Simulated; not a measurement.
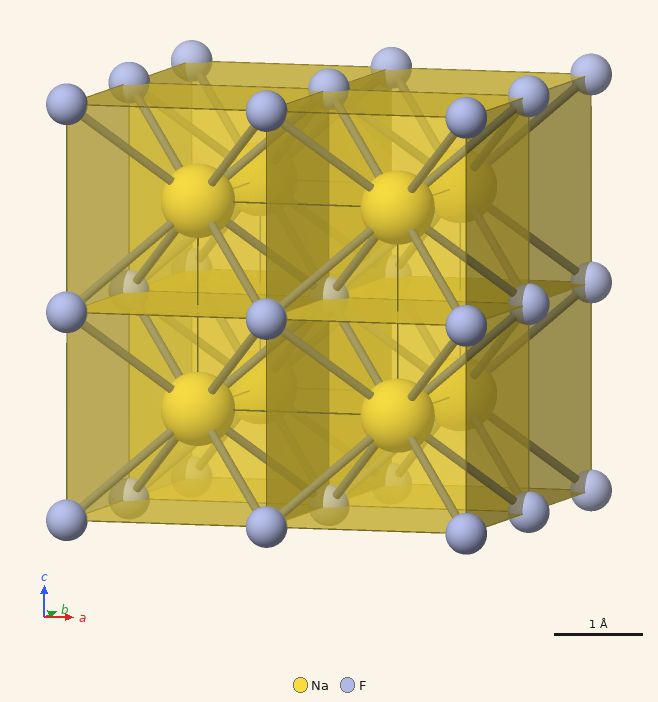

**Figure 1.** The input geometry (polyhedral view of the cell of the calculation, seen slightly off an axis; polyhedra are completed across the faces of the cell).

# Geometry relaxation, with input and output: NaF

The run: geometry relaxation of NaF (Pm-3m, 2 atoms in the cell). Method and program: DFT PBEsol, scalar-relativistic, plane waves, PAW, no spin polarisation.

The structure was built on a prototype by a generator; it need not be a known phase.

### Output
```
Engine: dft, aarch64-unknown-linux-gnu
Pseudopotentials: kind: paw
Pseudopotential: Na, paw, valence charge 9, recommended cutoff 420 eV (normal), Na.paw
Pseudopotential: F, paw, valence charge 7, recommended cutoff 420 eV (normal), F.paw
Functional definition: PBEsol
  exchange = pbesol_x
  correlation = pbesol_c
Crystal: 2 atoms, lattice volume = 13.456 Å³
Basis set: ecut = 420 eV, 251 PW (Γ), exchange–correlation on 32×32×32 points (8 copies of the dense FFT grid, shifted against one another)
Bands: 12, of which v1, the nominal top of the filled ones, is band 8 counted from 1 (7 counted from 0)
Symmetry: 48 space group operations
Space group: Pm-3m (ITA 221), of the structure as read, at distance tolerance 2.4e-5 Å
k-points: 56 of 1000
Non-local potential: Na, projectors of the file, l = 0: 3, l = 1: 2, l = 2: 1
Non-local potential: F, projectors of the file, l = 0: 2, l = 1: 2, l = 2: 1
PAW form: soft (Blöchl's): semilocal exchange-correlation on the pseudo side does not see the compensation charge
PAW frozen core: Na, regenerated for the run's functional, and the local potential with it (the file was generated under x = pbe(κ = 0.804, μ = 0.2195149727645171), c = pbe(β = 0.06672455060314922))
PAW frozen core: F, regenerated for the run's functional, and the local potential with it (the file was generated under x = pbe(κ = 0.804, μ = 0.2195149727645171), c = pbe(β = 0.06672455060314922))
PAW one-centre angular grid: Na, 110 points (default); XC on 64 Gauss nodes
PAW one-centre angular grid: F, 110 points (default); XC on 64 Gauss nodes
Initial density: superposition of atomic densities (neutral atoms: chi_scale 0, normalization atom), corrected by the library's trained network
Initial wavefunctions: pseudopotential atomic-orbital guess
Functional: x = pbesol(κ = 0.804, μ = 0.12345679012345678), c = pbesol(β = 0.046)
SCF iter   1: F=—  HF=-2277.150369 eV  |F-HF|=—  |Δ(HF+E_count)|=         —  Δρ=2.99e-2  dr2=8.07e-2  ethr=1.77e-3  ⟨swp⟩=4.6  Hψ=3378  notcnv=0  defer=86
preconditioner: auto → none  [insulator: Δε(μ)=10.225 eV  Ē_g=32.167 eV  n_scr=6 (ndim 8)  ℏωp=37.9 eV  f_vac=0.000  ε∞_Penn≈2.4]
SCF iter   2: F=—  HF=-2277.122382 eV  |F-HF|=—  |Δ(HF+E_count)|=   2.80e-2  Δρ=1.00e-2  dr2=4.54e-3  ethr=5.04e-4  ⟨swp⟩=2.4  Hψ=1464  notcnv=0  defer=96
SCF iter   3: F=—  HF=-2277.120978 eV  |F-HF|=—  |Δ(HF+E_count)|=   1.40e-3  Δρ=2.40e-3  dr2=4.25e-4  ethr=2.84e-5  ⟨swp⟩=2.3  Hψ=1031  notcnv=0  defer=103
SCF iter   4: F=—  HF=-2277.121007 eV  |F-HF|=—  |Δ(HF+E_count)|=   2.84e-5  Δρ=5.40e-4  dr2=1.32e-5  ethr=2.65e-6  ⟨swp⟩=3.0  Hψ=1241  notcnv=0  defer=103
SCF iter   5: F=—  HF=-2277.120964 eV  |F-HF|=—  |Δ(HF+E_count)|=   4.27e-5  Δρ=4.99e-5  dr2=9.19e-8  ethr=8.27e-8  ⟨swp⟩=2.0  Hψ=1207  notcnv=0  defer=83
SCF iter   6: F=-2277.120964 eV  HF=-2277.120964 eV  |F-HF|=2.00e-11  |Δ(HF+E_count)|=   2.54e-7  Δρ=3.60e-6  dr2=1.02e-9  ethr=5.75e-10  ⟨swp⟩=7.0  Hψ=4609  notcnv=0
SCF 1 converged in 6 iterations: F = -2277.120964 eV  dr2 = 1.02e-9
  greatest PAW one-centre occupation: 1.001 electrons in one spin orbital (limit 2), on the Na atom at site 0 (counted from 0), in its partial waves of l = 1
relax step   1: F+E_penalty+E_count = -2277.12096444 eV  Δ(F+E_penalty+E_count) = +0.000e0 eV  max|allowed force component| = 1.229e-29 eV/Å  Δτ_max = 0.0000 Å  P = +88.000 GPa  Ω = 13.456 Å³  (6 SCF iters, dr2 threshold 1.00e-7 eV, accepted)
Initial density: handed on by an earlier stage of this run
Initial wavefunctions: pseudopotential atomic-orbital guess (no wavefunctions were taken with the density)
iter 1 solved again at ethr=7.11e-7 eV; its pass at ethr=3.10e-3 eV (dr2=1.14e-4 eV) is discarded
SCF iter   1: F=—  HF=-2277.121010 eV  |F-HF|=—  |Δ(HF+E_count)|=         —  Δρ=1.80e-5  dr2=2.29e-8  ethr=7.11e-7  ⟨swp⟩=2.1  Hψ=4951  notcnv=0  defer=91
eigensolver tolerance schedule: the retry pair's looser diagonalisation over-reported the residual by 4963.65 of it (diagonalisation noise at an unbounded share of the residual, at the tolerance the schedule requests for it); recorded, not acted on — ethr = c·dr2/N_el stays at c = 1.0e-1
preconditioner: auto → none  [insulator: Δε(μ)=10.557 eV  Ē_g=32.256 eV  n_scr=6 (ndim 8)  ℏωp=37.9 eV  f_vac=0.000  ε∞_Penn≈2.4]
SCF iter   2: F=—  HF=-2277.120964 eV  |F-HF|=—  |Δ(HF+E_count)|=   4.55e-5  Δρ=1.53e-5  dr2=1.83e-8  ethr=1.43e-10  ⟨swp⟩=2.6  Hψ=1191  notcnv=0  defer=55
SCF iter   3: F=—  HF=-2277.120964 eV  |F-HF|=—  |Δ(HF+E_count)|=   4.57e-9  Δρ=5.59e-6  dr2=2.44e-9  ethr=1.14e-10  ⟨swp⟩=2.0  Hψ=774  notcnv=0  defer=55
SCF iter   4: F=—  HF=-2277.120964 eV  |F-HF|=—  |Δ(HF+E_count)|=  2.27e-10  Δρ=1.94e-6  dr2=2.48e-10  ethr=1.52e-11  ⟨swp⟩=2.1  Hψ=812  notcnv=0  defer=55
SCF iter   5: F=—  HF=-2277.120964 eV  |F-HF|=—  |Δ(HF+E_count)|=  1.67e-10  Δρ=7.88e-7  dr2=4.26e-11  ethr=1.55e-12  ⟨swp⟩=2.2  Hψ=868  notcnv=0  defer=55
SCF iter   6: F=-2277.120964 eV  HF=-2277.120964 eV  |F-HF|=3.64e-12  |Δ(HF+E_count)|=  2.27e-11  Δρ=3.75e-7  dr2=9.78e-12  ethr=1.00e-12  ⟨swp⟩=7.1  Hψ=3274  notcnv=0
SCF 2 converged in 6 iterations: F = -2277.120964 eV  dr2 = 9.78e-12
relax step   2: F+E_penalty+E_count = -2277.12096444 eV  Δ(F+E_penalty+E_count) = -4.511e-10 eV  max|allowed force component| = 3.632e-30 eV/Å  Δτ_max = 0.0000 Å  P = +88.001 GPa  Ω = 13.456 Å³  stress off target by 1.04e-3 GPa  SCF on the basis re-selected at this cell (its energy is not comparable with the rows above)  (6 SCF iters)
```

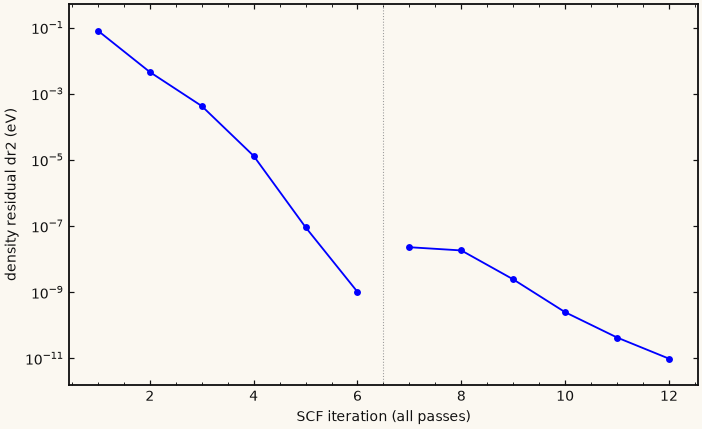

**Figure 2.** Convergence of the self-consistent field: density residual dr2 against the SCF iteration. The dotted lines part the SCF passes of the relaxation: geometry steps, rejected trials and re-solves on a re-selected basis. The passes take 6 and 6 iterations.

```
basis re-selected at this cell: Δ(F+E_penalty+E_count) = -4.511e-10 eV, ΔP = +0.001 GPa vs the last step (what re-selecting the basis moved, of the pressure what is left beyond the Pulay correction that the steps carried, after the strain that the cell walked since its last selection, with what the two solves' SCF thresholds leave and, on support functions, any second-order correction that the steps lacked; it is no measure of the basis error at this ecutwfc). This SCF's stress stands 1.04e-3 GPa from its target on what of the cell is left free (relax.cell.stress_tol is 4.40e-2 GPa) and its largest allowed force component is 3.63e-30 eV/Å (relax.f_tol is 2.00e-3 eV/Å): within both
SCF converged after 6 iterations
Free energy (F): -2277.120964 eV
Harris-Foulkes:  -2277.120964 eV  (|F-HF|=3.64e-12)
Internal energy: -2277.120964 eV  (E = F + TS)
E sigma→0 (E₀):  -2277.120964 eV
Fermi energy:    8.936224 eV
--- Per-component energies (eV) ---
  E_band       = -124.648351
  E_kinetic    = 338.347709
  E_local      = -1239.110629  (includes V_loc(G=0)·N_el)
  E_nonlocal   = 192.236875
  E_hartree    = 422.713626
  E_xc         = -120.965506
  E_vxc        = -156.470777  (∫ρ·V_xc dr)
  E_paw        = -448.068616  (= ΣΔE_a)
  E_vpaw       = -105.081034  (= ΣTr[D̂ρ^β])
  E_aug_tail   = 0.002208  (compensation charges beyond the density's cutoff)
  E_ewald      = -1422.373767
  E_core_change = 0.097136  (= ΣΔE_core)
  E_smearing   = -0.000000  (= −TS)
  E_closure    = 0.000000  (closes the sum)
  Σ components = -2277.120964   (vs F -2277.120964, Δ=0.00e0)
--- Forces (eV/Å), atoms counted from 1 ---
  atom   1  Na     0.00000000     0.00000000     0.00000000
  atom   2  F      0.00000000     0.00000000     0.00000000
  max |Σ_I F_I| component: 7.46e-30 eV/Å
--- Stress (GPa, compression-positive) ---
       88.001044       0.000000       0.000000
        0.000000      88.001044       0.000000
        0.000000       0.000000      88.001044
  P = ⅓ Tr σ = 88.0010 GPa (880.010 kbar)
--- Band table (eV; the first three rows and the last of 56) ---
  k-point 0: bands = ["-38.9139", "-12.7836", "-10.4875", "-10.4875", "-10.4875", "8.3820", "8.3820", "8.3820", "19.4919", "26.2730", "26.2730", "41.8504"]
  k-point 1: bands = ["-38.8970", "-12.9078", "-10.4740", "-10.4740", "-10.3608", "7.8813", "8.3906", "8.3906", "19.9232", "26.5350", "26.5712", "41.6411"]
  k-point 2: bands = ["-38.8527", "-13.2059", "-10.4385", "-10.4385", "-10.0437", "6.7013", "8.4131", "8.4131", "20.9947", "27.1570", "27.3203", "41.0307"]
  k-point 55: bands = ["-38.4514", "-11.1076", "-11.1076", "-11.1076", "-10.5452", "5.4999", "5.4999", "5.4999", "27.2412", "27.2412", "27.2412", "34.3746"]
--- Relaxed structure (1 steps of the walk, 1 accepted, 1 SCFs on fresh bases) ---
  F+E_penalty+E_count = -2277.12096444 eV   max|allowed force component| = 3.632e-30 eV/Å   (the final SCF, on the basis selected at the relaxed cell)
  cell:  # Å, volume = 13.4561 Å³
    - [2.3785193017, 0.0, 0.0]
    - [0.0, 2.3785193017, 0.0]
    - [0.0, 0.0, 2.3785193017]
  atoms:
    - { symbol: Na, position: [0.0, 0.0, 0.0] }
    - { symbol: F, position: [0.5, 0.5, 0.5] }
```

### Trajectory as extended XYZ (Å, eV, eV/Å), 2 frames, from step=1 to step=2
```
2
Lattice="2.3785 0.0000 0.0000 0.0000 2.3785 0.0000 0.0000 0.0000 2.3785" Properties=species:S:1:pos:R:3:forces:R:3 step=1 energy=-2277.12096 pressure_GPa=88.00
Na    0.0000    0.0000    0.0000    0.0000   0.0000   0.0000
F     1.1893    1.1893    1.1893    0.0000   0.0000   0.0000
2
Lattice="2.3785 0.0000 0.0000 0.0000 2.3785 0.0000 0.0000 0.0000 2.3785" Properties=species:S:1:pos:R:3:forces:R:3 step=2 energy=-2277.12096 pressure_GPa=88.00
Na    0.0000    0.0000    0.0000    0.0000   0.0000   0.0000
F     1.1893    1.1893    1.1893    0.0000   0.0000   0.0000
```

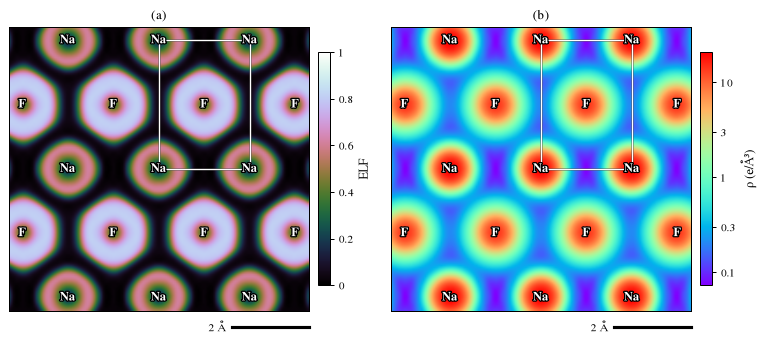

**Figure 3.** (a) ELF; (b) valence pseudo-density on the (101̄) plane of the conventional cell. Atoms in the plane: Na and F. Away from the nuclei the density in this plane falls to 0.11 e/Å³ at its lowest. The strong features right at Na lie inside the PAW spheres (semicore, d or f shells) and say nothing about bonding. In a PAW calculation such maps are meaningful between the atoms, not at the nuclei.

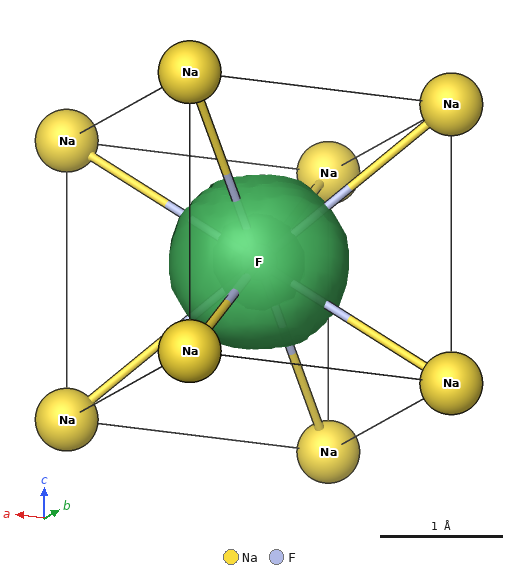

**Figure 4.** Isosurface of the ELF at 0.75 (green), seen at an oblique angle. Core shells and regions of very low density are left out. Sticks mark near contacts. The outline is the cell set on symmetry axes.

The run was set up as follows.

### Input
```yaml
crystal:
  lattice:
    - [2.3785193017, 0.0, 0.0]
    - [0.0, 2.3785193017, 0.0]
    - [0.0, 0.0, 2.3785193017]
  atoms:
    - { symbol: Na, position: [0.0, 0.0, 0.0] }
    - { symbol: F, position: [0.5, 0.5, 0.5] }
basis:
  ecutwfc: 420
kpoints:
  mp_grid: { grid: [10, 10, 10] }
hamiltonian:
  xc: pbesol
scf:
  occupations: { method: fixed }
output:
  forces: true
  stress: true
  eigenvalues: true
  write_density: true
  write_potential: true
  elf: true
  volumetric_format: npy
relax:
  adjacent_minimum: "off"
  f_tol: 0.002
  max_steps: 60
  cell: { stress_tol: 0.044, p_target: 88.0 }
```

Launch command:
```bash
dft run input.yaml --threads 1 --pin off --max-ram 2560MiB --backend cpu --events-out ev --progress --plain --runs-dir out
```

### Key numbers

| quantity | value |
| --- | --- |
| outcome | converged |
| space group (tolerance 0.01 Å) | Pm-3m (221) |
| electrons treated | 16 |
| free energy | −2277.1210 eV |
| Fermi energy | 8.936 eV |
| gap on the k-point mesh | 10.56 eV |
| pressure | 88.00 GPa |
| final volume | 13.46 Å³ |
| largest force (length of the vector) at the end | under 0.001 eV/Å |
| final cell | a = 2.379 Å, b = 2.379 Å, c = 2.379 Å, α = 90.00°, β = 90.00°, γ = 90.00° |
| hardware | 1 thread of Arm Neoverse V2, 112 GiB of memory available, shared host |
| wall time | 1.6 s |
| peak memory | 0.25 GiB |

### Notes

The cell was relaxed to the target pressure of the input; what is minimised is then the enthalpy E + pV.
